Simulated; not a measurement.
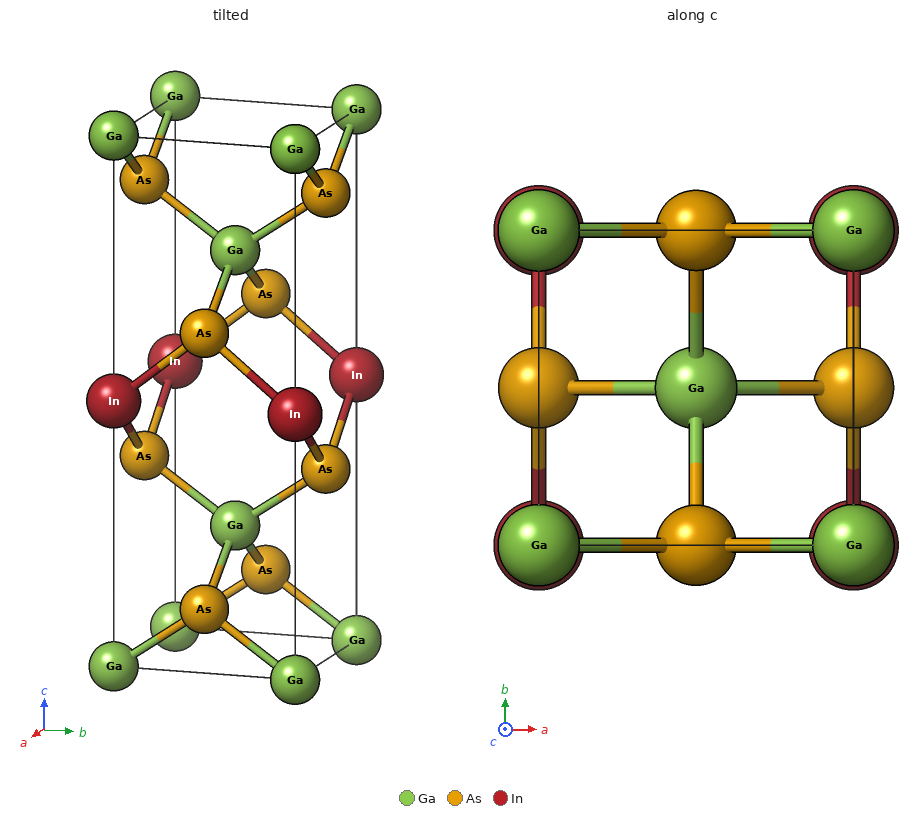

This ball-and-stick model is shown slightly off an axis and along the c axis. Lines trace the edges of the conventional unit cell.

InGa₃As₄, space group P-4m2 (No. 115), a = 4.080 Å, b = 4.080 Å, c = 11.588 Å, α = 90.00°, β = 90.00°, γ = 90.00°. Its origin is a structure type filled with these elements by a generator (whether the compound takes this form wasn't checked). Earlier steps of the study, as a rule a relaxation of our own, may have changed the cell and positions, so they can lie some per cent off the listed ones. An electronic-structure calculation with the program was run on it.

This one geometry was computed with an electronic-structure code (DFT, plane waves, PAW) at three levels of theory: HSE06, r2SCAN and PBE. It was relaxed beforehand with r2SCAN.

Q: Which level gives the highest pressure at this volume, and what does that say about its equilibrium volume?

A: Highest: PBE (2.5 GPa), which points to the largest equilibrium volume. Lowest, with the smallest volume: HSE06 (0.5 GPa) and r2SCAN (0.0 GPa). Levels within 0.5 GPa of each other can't be told apart.

Q: How does the band gap change with the level of theory?

A: PBE: a gap of 0.12 eV, direct; r2SCAN: a gap of 0.58 eV, direct; HSE06: a gap of 0.97 eV, direct.

Q: Collect the results in a table.

A:
| level | cutoff (eV) | k-mesh of the run's cell | gap (eV) | pressure (GPa) |
| --- | --- | --- | --- | --- |
| HSE06 | 420 | 4×4×2 | 0.97 | 0.5 |
| r2SCAN | 500 | 6×6×2 | 0.58 | 0.0 |
| PBE | 420 | 6×6×2 | 0.12 | 2.5 |

Gaps are taken on the k-mesh, the band path or extra points of each run.

Wall time of the runs with 8 atoms in the input: r2SCAN single point, 6.7 s; PBE band structure, 9 s; HSE06 single point, 90 s. They ran on 4 threads of Intel Xeon 6975P-C (Granite Rapids). Launch command: `dft run input.yaml --threads 4 --pin off --max-ram 6451MiB --backend cpu --events-out ev --progress --plain --runs-dir out`. This isn't a like-for-like benchmark. The hosts were shared with other jobs. The program was a development build.
